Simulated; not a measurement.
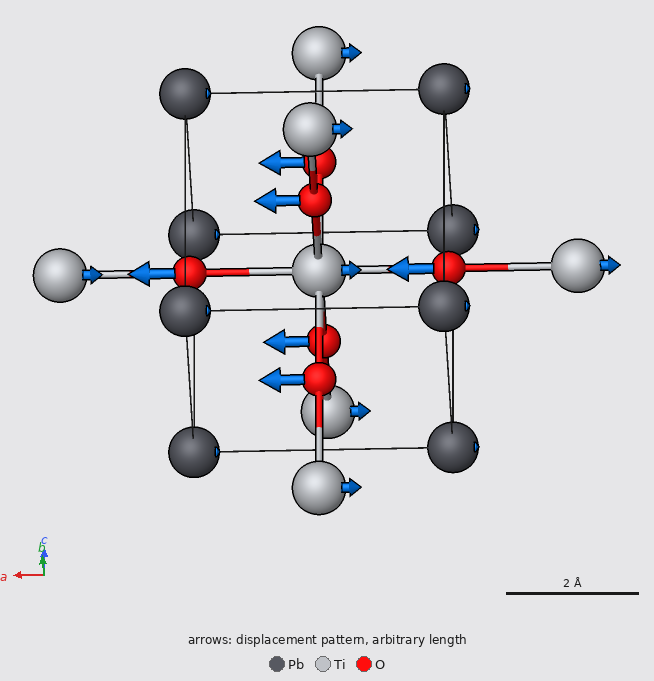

Normal modes of solid TiPbO$_{3}$ (a generated structure) at a fixed volume, space group Pm-3m (No. 221), at the zone centre. The optical levels lie at 172i (×3), 102 (×3), 243 (×3), 485 (×3) cm⁻¹. One mode is drawn. Displacements are drawn as blue arrows; their common scale and sign are arbitrary. The picture is a ball-and-stick view of the cell of the calculation, seen from a free direction. Only the shorter bonds are drawn.

All numbers below come from DFT r2SCAN, scalar-relativistic, plane waves, PAW. Settings: plane-wave cutoff 500 eV; k-point mesh 8 × 8 × 8; occupations fixed; no spin polarisation.

Frequencies are those without the non-analytic (LO–TO) term.

**To which level does it belong?**

The level at 172i cm⁻¹. This is the T₁u mode (triply degenerate; one member of the set is drawn), the lowest optical level, infrared-active by symmetry. The O sublattice moves against the Ti and Pb sublattices, along a; it stretches short O–Ti bonds (1.97 Å); the kinetic energy is shared as O 79 %, Ti 16 %, Pb 5 %. The frequency is imaginary, so the structure is unstable against this distortion. Freezing in the drawn pattern lowers the space group from Pm-3m to P4mm (No. 99). Its infrared intensity is 250 (D/Å)²/amu for the set.

Run time: the r2SCAN phonon run behind this took 5 min of wall time on 2 threads of Arm Neoverse V2, with a peak memory of 2.8 GiB. Launch command: `dft run input.yaml --threads 2 --pin off --max-ram 7168MiB --backend cpu --events-out ev --progress --plain --runs-dir out`. The host was shared, and the program was a development build.
